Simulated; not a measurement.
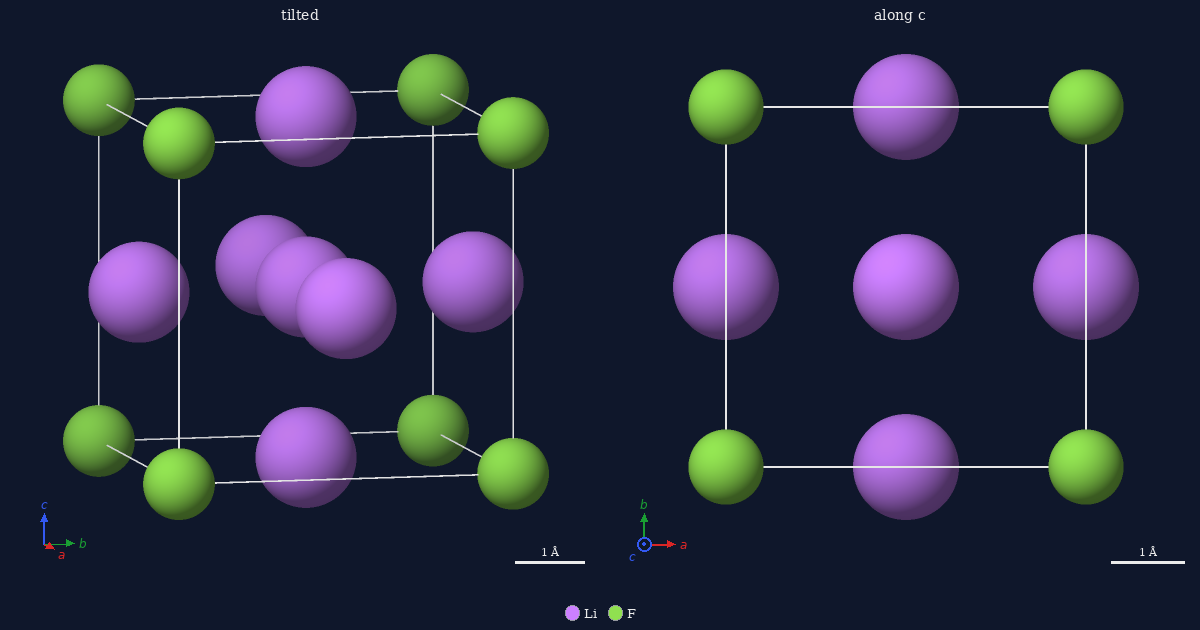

View slightly off an axis and along the c axis, drawn as a spheres-only model. The edges of the conventional unit cell are marked. Cell: a = 4.99 Å, b = 4.99 Å, c = 4.99 Å, α = 90.00°, β = 90.00°, γ = 90.00°.

Starting structure: a random cell made by a generator, so it need not be a real form of the compound. Earlier steps of the study may have refined or changed the cell and positions. An electronic-structure calculation with the program was run on it.

**Characterise what is shown.**

Its composition is Li₄F. It is primitive cubic, space group Pm-3m (No. 221). In the cell are 4 Li, 1 F, which makes 1 formula unit.

Method used: DFT PBE, scalar-relativistic, plane waves, PAW. It ran with plane waves to 420 eV, k-point mesh 8×8×8, Gaussian smearing of 0.1 eV, no spin polarisation.

**What does the calculation say: metal or gapped?**

No gap: in this calculation bands cross the Fermi level.

**How charged are the atoms, by the Bader scheme?**

Li -1.45 to +0.80 e; F -0.95 e.

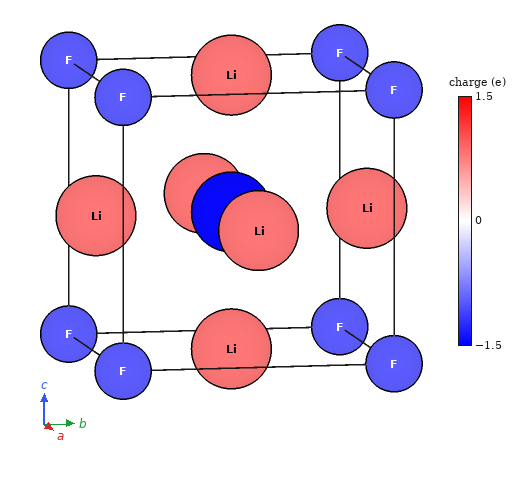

The atoms coloured by those charges. The run's cell of 5 atoms is drawn.

**Do the forces and the stress vanish for this geometry?**

Yes. All forces vanish to within 0.01 eV/Å. The pressure is 0.0 GPa, close to zero.

Time and hardware: the PBE single point behind this (5 atoms in its input) took 48 s of wall time on one thread of Arm Neoverse V1, with a peak memory of 0.39 GiB. Launch command: `dft run input.yaml --threads 1 --pin off --max-ram 2560MiB --backend cpu --events-out ev --progress --plain --runs-dir out`. The host was shared, and the program was a development build.
